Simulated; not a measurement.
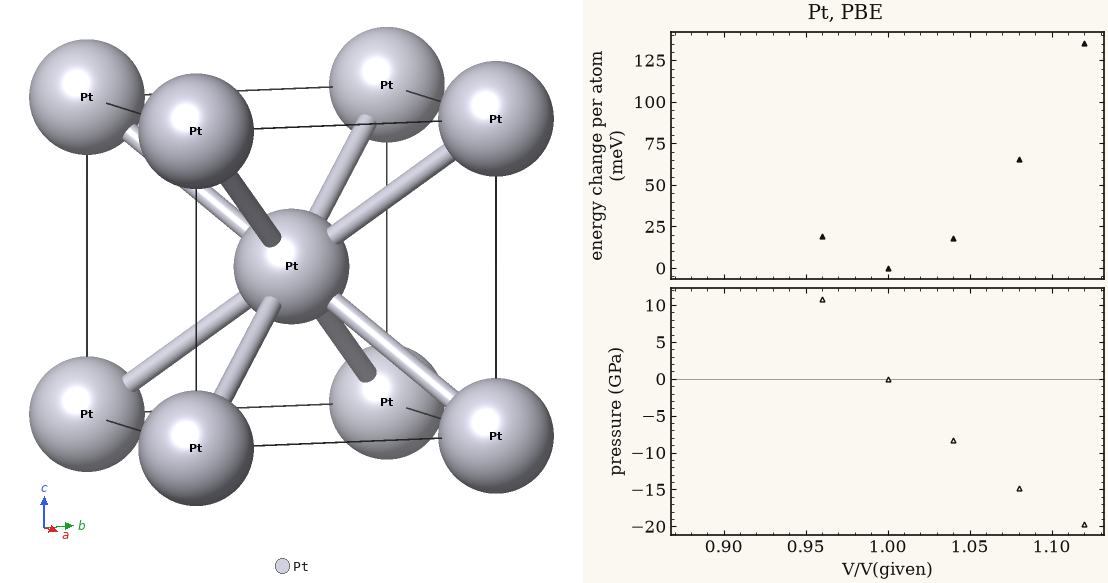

The figure shows the energy change per atom and pressure against V/V(given) for Pt, space group Im-3m (No. 229). The conventional cell is drawn beside the plot.

Cell as given: a = 2.741 Å, b = 2.741 Å, c = 2.741 Å, α = 109.47°, β = 109.47°, γ = 109.47°; 1 atom.

Method: plane-wave DFT, scalar-relativistic PAW made under PBE with cores redone for the functional, no dispersion; the given relaxed cell is scaled uniformly, energy at zero smearing counts from the unscaled cell, pressure at the given Fermi-Dirac smearing is positive in compression. Level: PBE, no spin polarisation.

- wave cutoff: 420 eV
- smearing width: 0.1 eV
- k mesh: 16×16×16

V(given) is 15.85 Å³/atom.

The points at V/V(given) 0.88 and 0.92 are left out of the plot. What values does the calculation give there?

| V/V(given) | energy change per atom (meV) | pressure (GPa) |
| --- | --- | --- |
| 0.88 | 219 | 42.75 |
| 0.92 | 88 | 24.78 |

Run times: 7 timed runs behind this (PBE equation of state) needed 2.4 to 3.8 s of wall time each (median 2.8 s), on one thread of Intel Xeon Platinum 8259CL (Skylake/Cascade Lake). The hosts were shared with other jobs. The program was a development build.
